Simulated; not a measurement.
```yaml
crystal:
  lattice:
    - [7.51468, 0.00000, 0.00000]
    - [-3.75734, 6.50791, 0.00000]
    - [0.00000, 0.00000, 19.79993]
  atoms:
    - { symbol: Bi, position: [0.33333, 0.66667, 0.01438] }
    - { symbol: Bi, position: [0.00000, 0.00000, 0.34772] }
    - { symbol: Bi, position: [0.66667, 0.33333, 0.68105] }
    - { symbol: Bi, position: [0.00000, 0.00000, 0.15228] }
    - { symbol: Bi, position: [0.66667, 0.33333, 0.48562] }
    - { symbol: Bi, position: [0.33333, 0.66667, 0.81895] }
    - { symbol: Bi, position: [0.33333, 0.66667, 0.31895] }
    - { symbol: Bi, position: [0.00000, 0.00000, 0.65228] }
    - { symbol: Bi, position: [0.66667, 0.33333, 0.98562] }
    - { symbol: Bi, position: [0.66667, 0.33333, 0.18105] }
    - { symbol: Bi, position: [0.33333, 0.66667, 0.51438] }
    - { symbol: Bi, position: [0.00000, 0.00000, 0.84772] }
    - { symbol: Se, position: [0.70581, 0.70581, 0.25000] }
    - { symbol: Se, position: [0.37248, 0.03914, 0.58333] }
    - { symbol: Se, position: [0.03914, 0.37248, 0.91667] }
    - { symbol: Se, position: [0.29419, 0.00000, 0.25000] }
    - { symbol: Se, position: [0.96086, 0.33333, 0.58333] }
    - { symbol: Se, position: [0.62752, 0.66667, 0.91667] }
    - { symbol: Se, position: [0.66667, 0.03914, 0.08333] }
    - { symbol: Se, position: [0.33333, 0.37248, 0.41667] }
    - { symbol: Se, position: [0.00000, 0.70581, 0.75000] }
    - { symbol: Se, position: [0.37248, 0.33333, 0.08333] }
    - { symbol: Se, position: [0.03914, 0.66667, 0.41667] }
    - { symbol: Se, position: [0.70581, 0.00000, 0.75000] }
    - { symbol: Se, position: [0.96086, 0.62752, 0.08333] }
    - { symbol: Se, position: [0.62752, 0.96086, 0.41667] }
    - { symbol: Se, position: [0.29419, 0.29419, 0.75000] }
    - { symbol: Se, position: [0.00000, 0.29419, 0.25000] }
    - { symbol: Se, position: [0.66667, 0.62752, 0.58333] }
    - { symbol: Se, position: [0.33333, 0.96086, 0.91667] }
```

Space group R-3c; a cell that goes back to a database of computed crystals (as listed there, or changed since), not necessarily the ambient phase; a generated structure, not necessarily the stable one.

The calculation used DFT PBE, scalar-relativistic, plane waves, PAW.

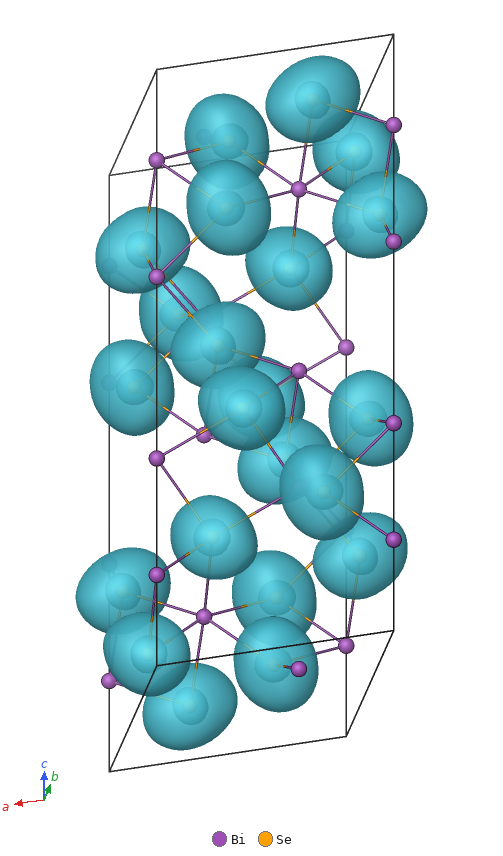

Bi2Se3. Isosurface of the electron localisation function at 0.65 (cyan), seen at an oblique angle. Core shells and regions of very low density are left out. Sticks mark near contacts.

Core electrons are frozen (PAW), and the valence fields are smoothed inside the atomic spheres.

**Where are the electrons localised?**

At this value the surface marks out 18 regions wrapped around Se (the valence shell of each), counted in one cell of 30 atoms. Regions shared between cells count once. Along the contacts the grid gives the following. Bi–Se (2.94 Å): the ELF is about 0.40 at the midpoint and 0.30 at its lowest between the atoms. Bi–Se (2.99 Å): the ELF is about 0.35 at the midpoint.

**Does the calculation give a band gap?**

It is gapped, with a Kohn–Sham gap of 0.84 eV on the k-point mesh, an upper bound to the gap of this method.

Timing: the PBE cell relaxation behind this (10 atoms in its input) took 7.5 min (wall time) on one thread of Arm Neoverse V1, with a peak memory of 1 GiB. Launch command: `dft run input.yaml --threads 1 --pin off --max-ram 2560MiB --backend cpu --events-out ev --progress --plain --runs-dir out`. The host was shared with other jobs. The program was a development build.
